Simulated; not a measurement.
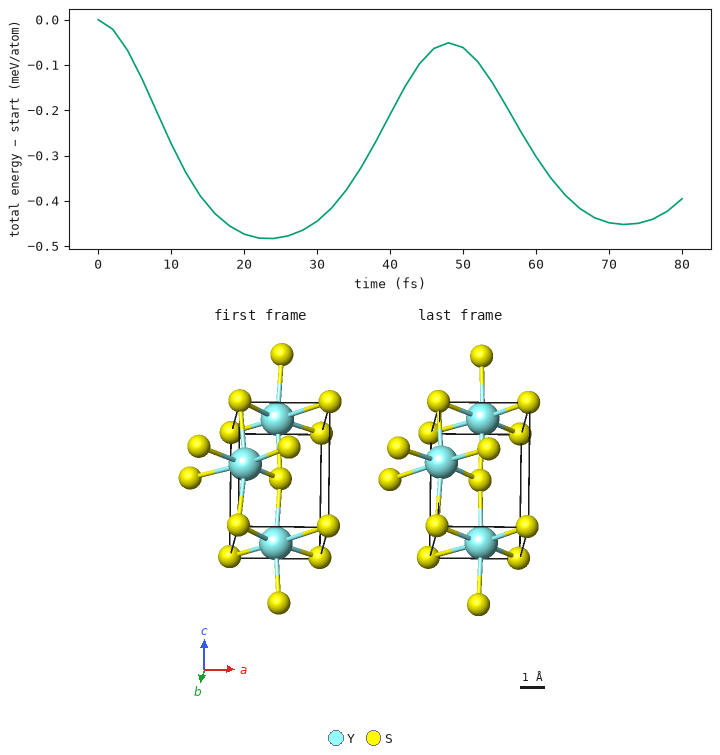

A Born-Oppenheimer molecular dynamics run of a 4-atom cell of YS, 80 fs long. A ball-and-stick model of the simulation cell, seen from a free direction. Bonds to atoms that aren't drawn are left out.

Method: DFT, PAW plane waves, LDA. Run with plane-wave cutoff 420 eV; k-point mesh 4 × 4 × 3; Fermi-Dirac smearing 0.05 eV; constant energy (NVE); velocities drawn for 100 K; time step 2 fs.

> Check the integration.

The total energy stays between −0.48 and 0 meV per atom of its start. A straight-line fit has a slope that amounts to −0.13 meV per atom over 80 fs (0.1 % of the mean kinetic energy), and the ripple about it is 0.4 % of the kinetic energy's fluctuation. With a drift under 2 % and a ripple under 7 %, the integration is accurate. The mean temperature in the second half is 949 K (standard deviation 369 K). The starting point lies high in potential energy, and that energy turns into motion. The potential energy still changes at the end, so equilibrium isn't shown. The potential energy in the second half lies on average 82.6 meV per atom below the first frame. The first frame is far from relaxed (forces up to 3.6 eV/Å), so much of the motion is the structure settling.

Limits of the set-up: the k-point mesh may be coarse for a cell with partly filled bands.

The run took of the order of 3 core-minutes on a shared host.
